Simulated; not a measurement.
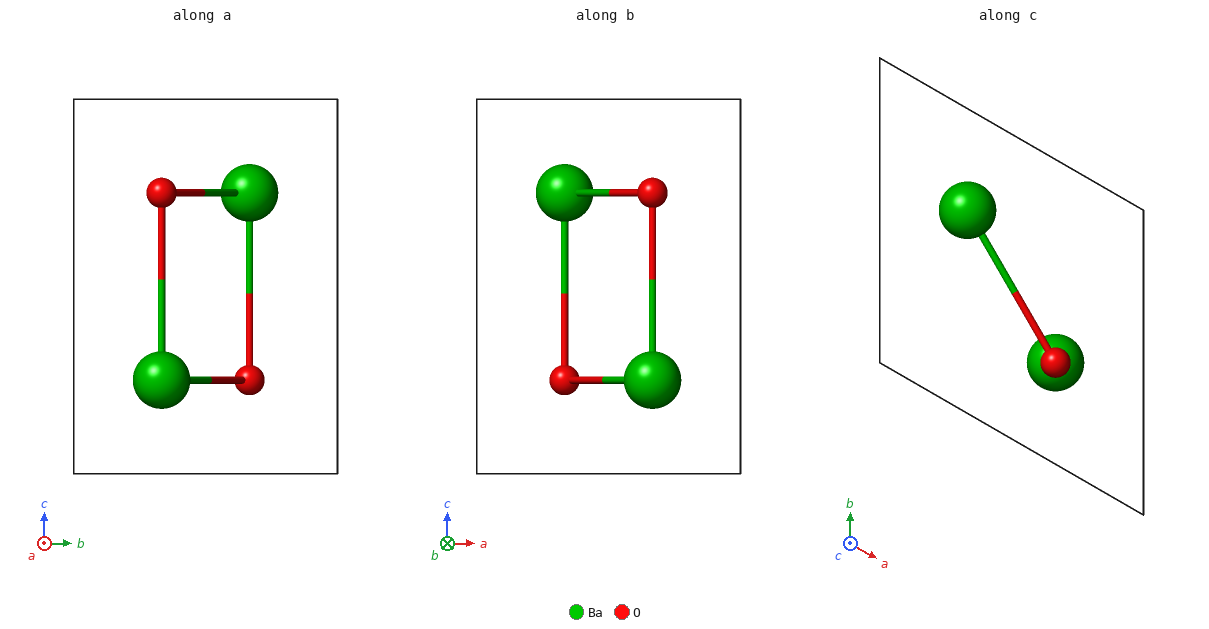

The crystal in a ball-and-stick representation, seen along the a axis, along the b axis and along the c axis. The conventional unit cell is drawn as a box.

Lattice parameters: a = 4.538 Å, b = 4.538 Å, c = 5.577 Å, α = 90.00°, β = 90.00°, γ = 120.00°. Put a along x and b in the xy plane.

Record the structure as a POSCAR file.

```
Ba O
1.0
     4.538    0.000    0.000
    -2.269    3.930    0.000
     0.000    0.000    5.577
Ba O
2 2
Direct
  0.3333 0.6667 0.7500
  0.6667 0.3333 0.2500
  0.3333 0.6667 0.2500
  0.6667 0.3333 0.7500
```

The initial geometry was a structure type filled with these elements by a generator (whether the compound takes this form wasn't checked). Earlier steps of the study may have refined or changed the cell and positions. It was run through an electronic-structure code as a DFT input.

Time and hardware: the run behind this (4 atoms in its input) took 30 min of wall time on 2 threads of Arm Neoverse V2, with a peak memory of 1.8 GiB. The host was shared with other jobs. The program was a development build.
